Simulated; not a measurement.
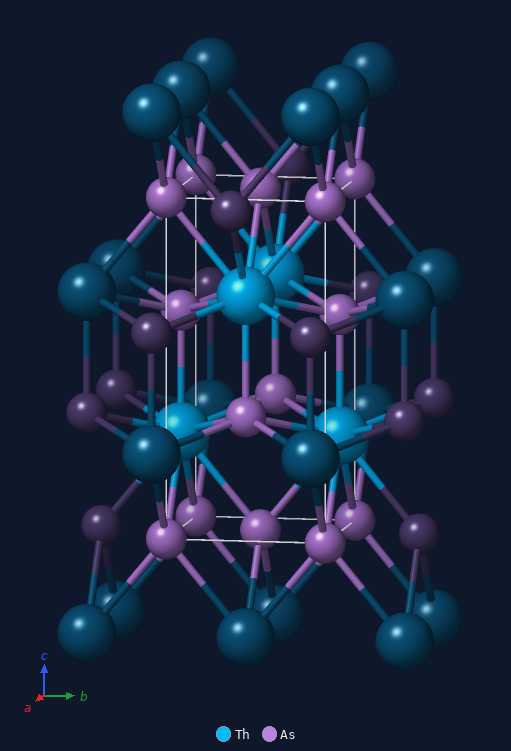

This ball-and-stick model is shown slightly off an axis. Thin lines show the conventional unit cell, with boundary atoms drawn in all their periodic places. Every bond is drawn to its end, so some atoms lie outside the box, in fainter colours.

A stick is drawn for As–Th up to 3.97 Å (cut-off distances).

> Read off the composition.

ThAs₂. The cell holds 2 Th, 4 As, counting shared atoms by their share.

> Give the crystal system and centring.

Primitive tetragonal.

> State the space group and its number.

P4/nmm (No. 129), with Th on 2c, As on 2c and As on 2a.

> What are the neighbours of Th?

Each Th has nine As.

> Describe the connectivity.

The bonds build a three-dimensional framework.

Provenance: a structure type known for this compound. It was relaxed with DFT PBE, scalar-relativistic, plane waves, PAW under a constraint or pressure on the cell, so some stress remains.

At this level of theory the cell isn't at rest (stretched, at -5 GPa), so its distances can differ from those at equilibrium, the more so the softer the solid.

The PBE fixed-volume relaxation behind this (6 atoms in its input) needed 30 s of wall time on 4 threads of Intel Xeon Platinum 8488C (Sapphire Rapids), with a peak memory of 0.67 GiB. The host was shared, so the time is rough. The program was a development build.
